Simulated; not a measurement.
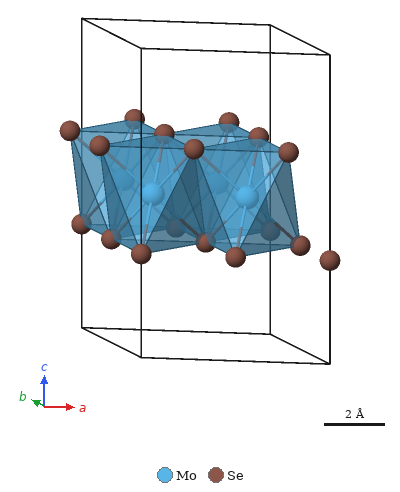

*The starting structure (polyhedral view of the 2 × 2 repeat of the cell, with the vacuum cut short, seen slightly off an axis; polyhedra are completed across the faces of the cell). An atom can appear more than once, as a periodic image.*

# Run report: MoSe₂, geometry relaxation

- system: MoSe₂ (slab, 3 atoms in the cell)
- method: DFT PBEsol, scalar-relativistic, plane waves, PAW, no spin polarisation

**The program's output**
```
Engine: dft, x86_64-unknown-linux-gnu
Pseudopotentials: kind: paw
Pseudopotential: Mo, paw, valence charge 14, recommended cutoff 420 eV (normal), Mo.paw
Pseudopotential: Se, paw, valence charge 16, recommended cutoff 420 eV (normal), Se.paw
Functional definition: PBEsol
  exchange = pbesol_x
  correlation = pbesol_c
Crystal: 3 atoms, lattice volume = 266.515 Å³
Basis set: ecut = 420 eV, 5283 PW (Γ), exchange–correlation on 48×48×400 points (8 copies of the dense FFT grid, shifted against one another)
Bands: 28, of which v1, the nominal top of the filled ones, is band 23 counted from 1 (22 counted from 0)
Symmetry: 12 space group operations
Space group: P-3m1 (ITA 164), of the structure as read, at distance tolerance 6.4e-5 Å
k-points: 37 of 324
Non-local potential: Mo, projectors of the file, l = 0: 3, l = 1: 2, l = 2: 2, l = 3: 1
Non-local potential: Se, projectors of the file, l = 0: 2, l = 1: 2, l = 2: 3, l = 3: 1
PAW form: soft (Blöchl's): semilocal exchange-correlation on the pseudo side does not see the compensation charge
PAW frozen core: Mo, regenerated for the run's functional, and the local potential with it (the file was generated under x = pbe(κ = 0.804, μ = 0.2195149727645171), c = pbe(β = 0.06672455060314922))
PAW frozen core: Se, regenerated for the run's functional, and the local potential with it (the file was generated under x = pbe(κ = 0.804, μ = 0.2195149727645171), c = pbe(β = 0.06672455060314922))
PAW one-centre angular grid: Mo, 590 points (default); XC on 64 Gauss nodes
PAW one-centre angular grid: Se, 590 points (default); XC on 64 Gauss nodes
Initial density: superposition of atomic densities (neutral atoms: chi_scale 0, normalization atom), corrected by the library's trained network
Initial wavefunctions: pseudopotential atomic-orbital guess
Functional: x = pbesol(κ = 0.804, μ = 0.12345679012345678), c = pbesol(β = 0.046)
SCF iter   1: F=—  HF=-15747.290715 eV  |F-HF|=—  |Δ(HF+E_count)|=         —  Δρ=2.36e-3  dr2=1.78e-2  ethr=1.77e-3  ⟨swp⟩=12.0  Hψ=6574  notcnv=0
preconditioner: auto → LDOS  [metal: Δε(μ)=0.044 eV  Ē_g=8.429 eV  σ=0.100 eV  W_gap=0.24  n_scr=18 (ndim 8)  ℏωp=9.7 eV  f_vac=0.757  D(μ)=1.26/eV (n_scr^D=8)  β→1.0]
SCF iter   2: F=—  HF=-15747.291718 eV  |F-HF|=—  |Δ(HF+E_count)|=   1.00e-3  Δρ=1.19e-3  dr2=4.17e-3  ethr=3.86e-5  ⟨swp⟩=3.3  Hψ=2712  notcnv=0  defer=13
SCF iter   3: F=—  HF=-15747.290637 eV  |F-HF|=—  |Δ(HF+E_count)|=   1.08e-3  Δρ=3.16e-4  dr2=3.12e-4  ethr=9.07e-6  ⟨swp⟩=3.2  Hψ=2256  notcnv=0  defer=13
SCF iter   4: F=—  HF=-15747.290550 eV  |F-HF|=—  |Δ(HF+E_count)|=   8.69e-5  Δρ=4.69e-5  dr2=1.69e-5  ethr=6.78e-7  ⟨swp⟩=4.8  Hψ=2697  notcnv=0  defer=13
SCF iter   5: F=—  HF=-15747.290410 eV  |F-HF|=—  |Δ(HF+E_count)|=   1.41e-4  Δρ=1.48e-5  dr2=4.60e-7  ethr=3.66e-8  ⟨swp⟩=3.6  Hψ=2205  notcnv=0  defer=13
SCF iter   6: F=—  HF=-15747.290410 eV  |F-HF|=—  |Δ(HF+E_count)|=   3.76e-7  Δρ=6.25e-6  dr2=1.10e-7  ethr=2.17e-10  ⟨swp⟩=24.6  Hψ=11854  notcnv=0
SCF iter   7: F=-15747.290410 eV  HF=-15747.290410 eV  |F-HF|=2.50e-8  |Δ(HF+E_count)|=   1.10e-7  Δρ=1.73e-6  dr2=1.03e-8  ethr=2.17e-10  ⟨swp⟩=16.0  Hψ=8593  notcnv=0
SCF 1 converged in 7 iterations: F = -15747.290410 eV  dr2 = 1.03e-8
  greatest PAW one-centre occupation: 1.000 electrons in one spin orbital (limit 2), on the Se atom at site 2 (counted from 0), in its partial waves of l = 2
relax step   1: F+E_penalty+E_count = -15747.29041017 eV  Δ(F+E_penalty+E_count) = +0.000e0 eV  max|allowed force component| = 7.315e-3 eV/Å  Δτ_max = 0.0000 Å  P = +0.027 N/m  Ω = 266.515 Å³  fix = [c, alpha, beta]  reactions: c +0.000 N/m  (7 SCF iters, dr2 threshold 1.00e-7 eV, accepted)
Crystal: 3 atoms, lattice volume = 266.772 Å³
Initial density: handed on by an earlier stage of this run
Initial wavefunctions: those handed on with the density
iter 1 solved again at ethr=1.61e-8 eV; its pass at ethr=3.10e-3 eV (dr2=7.42e-6 eV) is discarded
SCF iter   1: F=—  HF=-15747.290552 eV  |F-HF|=—  |Δ(HF+E_count)|=         —  Δρ=5.49e-5  dr2=7.18e-6  ethr=1.61e-8  ⟨swp⟩=5.0  Hψ=6871  notcnv=0
preconditioner: auto → LDOS  [metal: Δε(μ)=0.048 eV  Ē_g=8.402 eV  σ=0.100 eV  W_gap=0.26  n_scr=18 (ndim 8)  ℏωp=9.6 eV  f_vac=0.758  D(μ)=1.24/eV (n_scr^D=8)  β→1.0]
SCF iter   2: F=—  HF=-15747.290537 eV  |F-HF|=—  |Δ(HF+E_count)|=   1.52e-5  Δρ=3.64e-5  dr2=3.98e-6  ethr=1.56e-8  ⟨swp⟩=2.9  Hψ=1985  notcnv=0
SCF iter   3: F=—  HF=-15747.290412 eV  |F-HF|=—  |Δ(HF+E_count)|=   1.25e-4  Δρ=5.02e-6  dr2=8.22e-8  ethr=8.66e-9  ⟨swp⟩=3.0  Hψ=1764  notcnv=0
SCF iter   4: F=—  HF=-15747.290412 eV  |F-HF|=—  |Δ(HF+E_count)|=   1.92e-8  Δρ=1.55e-6  dr2=7.96e-9  ethr=1.79e-10  ⟨swp⟩=3.5  Hψ=2182  notcnv=0
SCF iter   5: F=-15747.290412 eV  HF=-15747.290412 eV  |F-HF|=2.90e-9  |Δ(HF+E_count)|=   9.74e-9  Δρ=4.73e-7  dr2=3.95e-10  ethr=7.27e-12  ⟨swp⟩=17.2  Hψ=9506  notcnv=0
SCF 2 converged in 5 iterations: F = -15747.290412 eV  dr2 = 3.95e-10
relax step   2: F+E_penalty+E_count = -15747.29041168 eV  Δ(F+E_penalty+E_count) = -1.513e-6 eV  max|allowed force component| = 7.592e-3 eV/Å  Δτ_max = 0.0017 Å  P = +0.009 N/m  Ω = 266.772 Å³  energy of the carried Pulay correction = -7.682e-6 eV  fix = [c, alpha, beta]  reactions: c +0.000 N/m  (5 SCF iters, dr2 threshold 3.34e-9 eV, accepted)
Crystal: 3 atoms, lattice volume = 266.717 Å³
iter 1 solved again at ethr=3.14e-9 eV; its pass at ethr=3.10e-3 eV (dr2=1.44e-6 eV) is discarded
SCF iter   1: F=—  HF=-15747.290436 eV  |F-HF|=—  |Δ(HF+E_count)|=         —  Δρ=2.11e-5  dr2=1.37e-6  ethr=3.14e-9  ⟨swp⟩=4.5  Hψ=6754  notcnv=0
SCF iter   2: F=—  HF=-15747.290418 eV  |F-HF|=—  |Δ(HF+E_count)|=   1.82e-5  Δρ=1.48e-5  dr2=7.13e-7  ethr=2.98e-9  ⟨swp⟩=3.9  Hψ=2325  notcnv=0
SCF iter   3: F=—  HF=-15747.290418 eV  |F-HF|=—  |Δ(HF+E_count)|=   3.78e-9  Δρ=2.10e-6  dr2=1.64e-8  ethr=1.55e-9  ⟨swp⟩=2.9  Hψ=1655  notcnv=0
SCF iter   4: F=-15747.290418 eV  HF=-15747.290418 eV  |F-HF|=3.30e-9  |Δ(HF+E_count)|=   2.80e-9  Δρ=3.97e-7  dr2=3.41e-10  ethr=7.83e-12  ⟨swp⟩=17.6  Hψ=9547  notcnv=0
SCF 3 converged in 4 iterations: F = -15747.290418 eV  dr2 = 3.41e-10
relax step   3: F+E_penalty+E_count = -15747.29041773 eV  Δ(F+E_penalty+E_count) = -6.047e-6 eV  max|allowed force component| = 3.713e-4 eV/Å  Δτ_max = 0.0006 Å  P = +0.002 N/m  Ω = 266.717 Å³  energy of the carried Pulay correction = -6.046e-6 eV  fix = [c, alpha, beta]  reactions: c +0.000 N/m  (4 SCF iters, dr2 threshold 3.60e-9 eV, accepted)
Initial wavefunctions: pseudopotential atomic-orbital guess (no wavefunctions were taken with the density)
iter 1 solved again at ethr=1.35e-7 eV; its pass at ethr=3.10e-3 eV (dr2=6.20e-5 eV) is discarded
SCF iter   1: F=—  HF=-15747.289219 eV  |F-HF|=—  |Δ(HF+E_count)|=         —  Δρ=6.20e-5  dr2=2.21e-7  ethr=1.35e-7  ⟨swp⟩=7.0  Hψ=11229  notcnv=0
preconditioner: auto → LDOS  [metal: Δε(μ)=0.048 eV  Ē_g=8.398 eV  σ=0.100 eV  W_gap=0.26  n_scr=18 (ndim 8)  ℏωp=9.6 eV  f_vac=0.758  D(μ)=1.24/eV (n_scr^D=8)  β→1.0]
SCF iter   2: F=—  HF=-15747.290422 eV  |F-HF|=—  |Δ(HF+E_count)|=   1.20e-3  Δρ=1.12e-6  dr2=1.78e-8  ethr=4.81e-10  ⟨swp⟩=4.9  Hψ=2887  notcnv=0
SCF iter   3: F=—  HF=-15747.290422 eV  |F-HF|=—  |Δ(HF+E_count)|=   1.96e-7  Δρ=6.82e-7  dr2=4.62e-9  ethr=3.87e-11  ⟨swp⟩=3.9  Hψ=2451  notcnv=0
SCF iter   4: F=—  HF=-15747.290422 eV  |F-HF|=—  |Δ(HF+E_count)|=   1.60e-7  Δρ=1.99e-7  dr2=8.41e-11  ethr=1.01e-11  ⟨swp⟩=3.9  Hψ=2296  notcnv=0
SCF iter   5: F=—  HF=-15747.290422 eV  |F-HF|=—  |Δ(HF+E_count)|=   2.60e-8  Δρ=3.43e-8  dr2=4.38e-12  ethr=1.00e-12  ⟨swp⟩=2.9  Hψ=1599  notcnv=0
SCF iter   6: F=-15747.290422 eV  HF=-15747.290422 eV  |F-HF|=1.11e-9  |Δ(HF+E_count)|=   5.69e-9  Δρ=1.81e-8  dr2=1.19e-12  ethr=1.00e-12  ⟨swp⟩=15.1  Hψ=7303  notcnv=0
SCF 4 converged in 6 iterations: F = -15747.290422 eV  dr2 = 1.19e-12
relax step   4: F+E_penalty+E_count = -15747.29042170 eV  Δ(F+E_penalty+E_count) = -3.973e-6 eV  max|allowed force component| = 3.744e-4 eV/Å  Δτ_max = 0.0000 Å  P = +0.002 N/m  Ω = 266.717 Å³  fix = [c, alpha, beta]  reactions: c +0.000 N/m  stress off target by 2.35e-3 N/m on what of the cell is left free  SCF on the basis re-selected at this cell (its energy is not comparable with the rows above)  (6 SCF iters)
```

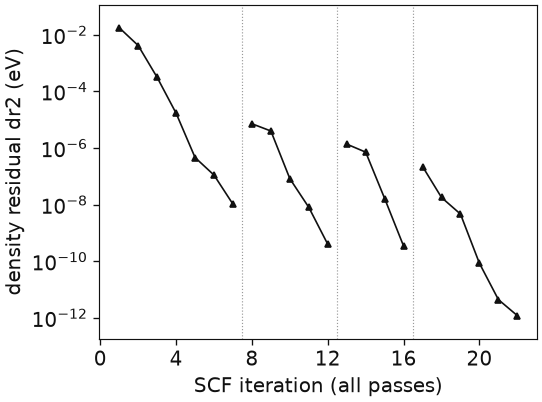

*Convergence of the self-consistent field: density residual dr2 against the SCF iteration. The dotted lines part the SCF passes of the relaxation: geometry steps, rejected trials and re-solves on a re-selected basis.*

The passes take 7, 5, 4 and 6 iterations.

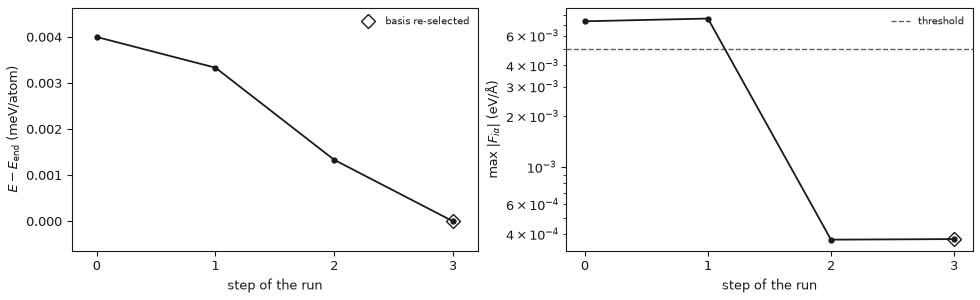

*Progress of the relaxation, step by step (the first geometry is step 0 here and step 1 in the log).*

No atom moves by more than 0.005 Å relative to the cell. Over 2 geometry steps the energy falls by next to nothing (0.0 meV per atom). Largest force component: 0.0073 eV/Å at the start, 0.00037 eV/Å at the end. A last SCF at the same geometry on a re-selected plane-wave basis shifts the energy by next to nothing (0.0 meV per atom).

```
basis re-selected at this cell: Δ(F+E_penalty+E_count) = -3.973e-6 eV, ΔP = +0.000 N/m vs the last step (what re-selecting the basis moved, of the pressure what is left beyond the Pulay correction that the steps carried, after the strain that the cell walked since its last selection, with what the two solves' SCF thresholds leave and, on support functions, any second-order correction that the steps lacked; it is no measure of the basis error at this ecutwfc). This SCF's stress stands 2.35e-3 N/m from its target on what of the cell is left free (relax.cell.stress_2d_tol is 2.00e-2 N/m) and its largest allowed force component is 3.74e-4 eV/Å (relax.f_tol is 5.00e-3 eV/Å): within both
SCF converged after 6 iterations
Free energy (F): -15747.290422 eV
Harris-Foulkes:  -15747.290422 eV  (|F-HF|=1.11e-9)
Internal energy: -15747.284218 eV  (E = F + TS)
E sigma→0 (E₀):  -15747.287320 eV
Entropy (-TS):   -0.006204 eV (-2.068 meV/atom)
Fermi energy:    -4.601497 eV
--- Per-component energies (eV) ---
  E_band       = -1616.106419
  E_kinetic    = 679.847862
  E_local      = -126676.929699  (includes V_loc(G=0)·N_el)
  E_nonlocal   = -1039.338055
  E_hartree    = 62778.235156
  E_xc         = -389.744566
  E_vxc        = -425.517774  (∫ρ·V_xc dr)
  E_paw        = -6880.160213  (= ΣΔE_a)
  E_vpaw       = 289.361975  (= ΣTr[D̂ρ^β])
  E_aug_tail   = -0.001159  (compensation charges beyond the density's cutoff)
  E_ewald      = 55778.580255
  E_core_change = 2.226200  (= ΣΔE_core)
  E_smearing   = -0.006204  (= −TS)
  E_closure    = 0.000000  (closes the sum)
  Σ components = -15747.290422   (vs F -15747.290422, Δ=0.00e0)
--- Forces (eV/Å), atoms counted from 1 ---
  atom   1  Mo     0.00000000     0.00000000     0.00000000
  atom   2  Se     0.00000000     0.00000000     0.00037439
  atom   3  Se    -0.00000000    -0.00000000    -0.00037439
  max |Σ_I F_I| component: 2.31e-18 eV/Å
--- 2D stress c σ (N/m, compression-positive) ---
        0.002353       0.000000       0.000000
        0.000000       0.002353      -0.000000
        0.000000      -0.000000       0.000000
  P = ½ c Tr σ = 0.0024 N/m
--- Band table (eV; the first three rows and the last of 37) ---
  k-point 0: bands = ["-66.0799", "-52.8452", "-52.8452", "-52.8449", "-52.8449", "-52.7970", "-52.7970", "-52.7969", "-52.7969", "-52.7782", "-52.7780", "-40.2436", "-40.0680", "-40.0680", "-19.7914", "-18.9260", "-10.9563", "-7.7640", "-7.6433", "-7.6433", "-6.0280", "-5.3269", "-5.3269", "-3.8549", "-3.8549", "-1.1341", "-1.1341", "-0.5845"]
  k-point 1: bands = ["-66.0790", "-52.8452", "-52.8450", "-52.8450", "-52.8448", "-52.7971", "-52.7971", "-52.7970", "-52.7969", "-52.7781", "-52.7779", "-40.2415", "-40.0781", "-40.0703", "-19.7428", "-18.9000", "-10.8910", "-8.1500", "-7.6150", "-7.3215", "-6.0425", "-5.4823", "-5.4440", "-3.9737", "-3.7683", "-1.4159 (-1.4159°)", "-1.1799", "-0.4978"]
  k-point 2: bands = ["-66.0762", "-52.8451", "-52.8450", "-52.8445", "-52.8443", "-52.7973", "-52.7972", "-52.7970", "-52.7969", "-52.7778", "-52.7776", "-40.2352", "-40.1071", "-40.0769", "-19.5995", "-18.8236", "-10.7005", "-8.6022", "-7.5446", "-7.0930", "-6.2584", "-5.7854", "-5.6949", "-4.1510", "-3.6063", "-1.9842", "-1.2811", "-0.2813"]
  k-point 36: bands = ["-66.0439", "-52.8425", "-52.8416", "-52.8416", "-52.8415", "-52.7989", "-52.7987", "-52.7987", "-52.7973", "-52.7749", "-52.7749", "-40.2953", "-40.2953", "-40.1624", "-17.4831", "-17.4831", "-10.1086", "-10.1086", "-10.1012", "-8.5589", "-8.3246", "-8.3246", "-4.3236", "-4.3236", "-3.5790", "-1.5883", "-1.5883", "1.3087"]
  ° read free of the cell's end (the report's vacuum.weakly_bound_levels)
--- Relaxed structure (3 steps of the walk, 3 accepted, 1 SCFs on fresh bases) ---
  F+E_penalty+E_count = -15747.29042170 eV   max|allowed force component| = 3.744e-4 eV/Å   (the final SCF, on the basis selected at the relaxed cell)
  cell:  # Å, volume = 266.7173 Å³
    - [3.219124958438156, 0.0, -5.347001925621979e-132]
    - [-1.609562479219078, 2.787843991963968, 7.580771917377408e-132]
    - [-4.938356376113245e-131, 5.23337063898912e-131, 29.71972696]
  atoms:
    - { symbol: Mo, position: [0.33333333333333326, 0.6666666666666665, 0.30282916166666657] }
    - { symbol: Se, position: [0.6666666666666665, 0.33333333333333326, 0.3608218927568175] }
    - { symbol: Se, position: [7.442724524063328e-34, 1.3821505163423841e-33, 0.2448364305765156] }
```

**Trajectory as extended XYZ (Å, eV, eV/Å), 4 frames, from step=1 to step=4**
```
3
Lattice="3.2179 0.0000 0.0000 -1.6090 2.7868 0.0000 0.0000 0.0000 29.7197" Properties=species:S:1:pos:R:3:forces:R:3 step=1 energy=-15747.29041
Mo    0.0000    1.8579    9.0000    0.0000   0.0000   0.0000
Se    1.6090    0.9289   10.7246    0.0000   0.0000  -0.0073
Se    0.0000    0.0000    7.2754    0.0000   0.0000   0.0073
3
Lattice="3.2195 0.0000 0.0000 -1.6097 2.7881 0.0000 0.0000 0.0000 29.7197" Properties=species:S:1:pos:R:3:forces:R:3 step=2 energy=-15747.29041
Mo    0.0000    1.8588    9.0000    0.0000   0.0000   0.0000
Se    1.6097    0.9294   10.7229    0.0000   0.0000   0.0076
Se    0.0000    0.0000    7.2771    0.0000   0.0000  -0.0076
3
Lattice="3.2191 0.0000 0.0000 -1.6096 2.7878 0.0000 0.0000 0.0000 29.7197" Properties=species:S:1:pos:R:3:forces:R:3 step=3 energy=-15747.29042
Mo    0.0000    1.8586    9.0000    0.0000   0.0000   0.0000
Se    1.6096    0.9293   10.7235    0.0000   0.0000   0.0004
Se    0.0000    0.0000    7.2765    0.0000   0.0000  -0.0004
3
Lattice="3.2191 0.0000 0.0000 -1.6096 2.7878 0.0000 0.0000 0.0000 29.7197" Properties=species:S:1:pos:R:3:forces:R:3 step=4 energy=-15747.29042
Mo    0.0000    1.8586    9.0000    0.0000   0.0000   0.0000
Se    1.6096    0.9293   10.7235    0.0000   0.0000   0.0004
Se    0.0000    0.0000    7.2765    0.0000   0.0000  -0.0004
```

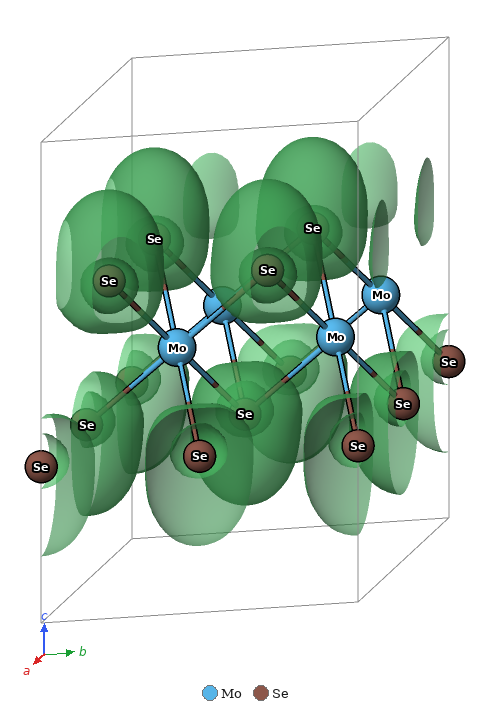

*Isosurface of the electron localisation function at 0.65 (green), seen slightly off an axis. Only the valence region is drawn (cores and ρ < 0.01 e/Å³ removed). Sticks mark near contacts.*

Along the contacts the grid gives the following. Mo–Se (2.53 Å): the ELF is about 0.40 at the midpoint. The fields are those of the smooth PAW valence density.

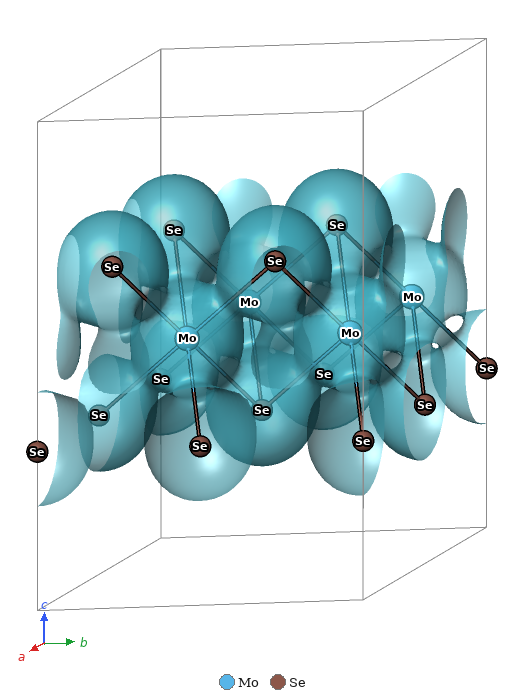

*Isosurface of the valence charge density (pseudo) at 0.4 e/Å³ (cyan), seen slightly off an axis. Sticks mark near contacts.*

At this value the density is joined into sheets; it holds about 85 % of the electrons treated as valence (semicore included). On the grid the lowest density along these lines, outside the cores, is 0.5 e/Å³ (Mo–Se, 2.53 Å).

This output came from the following input.

**Input file**
```yaml
crystal:
  lattice:
    - [3.217901366, 0.0, 0.0]
    - [-1.608950683, 2.7867843298, 0.0]
    - [0.0, 0.0, 29.71972696]
  atoms:
    - { symbol: Mo, position: [0.3333333333, 0.6666666667, 0.3028291617] }
    - { symbol: Se, position: [0.6666666667, 0.3333333333, 0.360857926] }
    - { symbol: Se, position: [0.0, 0.0, 0.2448003973] }
  periodic: [true, true, false]
basis:
  ecutwfc: 420
kpoints:
  mp_grid: { grid: [18, 18, 1] }
hamiltonian:
  xc: pbesol
scf:
  occupations: { method: gaussian, width: 0.1 }
output:
  forces: true
  stress: true
  eigenvalues: true
  write_density: true
  write_potential: true
  elf: true
  volumetric_format: npy
relax:
  adjacent_minimum: "off"
  f_tol: 0.005
  max_steps: 80
  cell: { stress_2d_tol: 0.02 }
```

Launch command:
```bash
dft run input.yaml --threads 4 --pin off --max-ram 11264MiB --backend cpu --events-out ev --progress --plain --runs-dir out
```

**Key numbers**

- outcome: converged
- electrons treated: 46
- free energy: −15747.2904 eV
- Fermi energy: −4.601 eV
- gap on the k-point mesh: none (metallic)
- final volume: 266.72 Å³
- largest force (length of the vector) at the end: under 0.001 eV/Å
- hardware: 4 threads of Intel Xeon @ 2.90GHz (Ice Lake), 192 GiB of memory available, shared host
- wall time: 29 s (CPU time 1.7 min)
- peak memory: 0.78 GiB
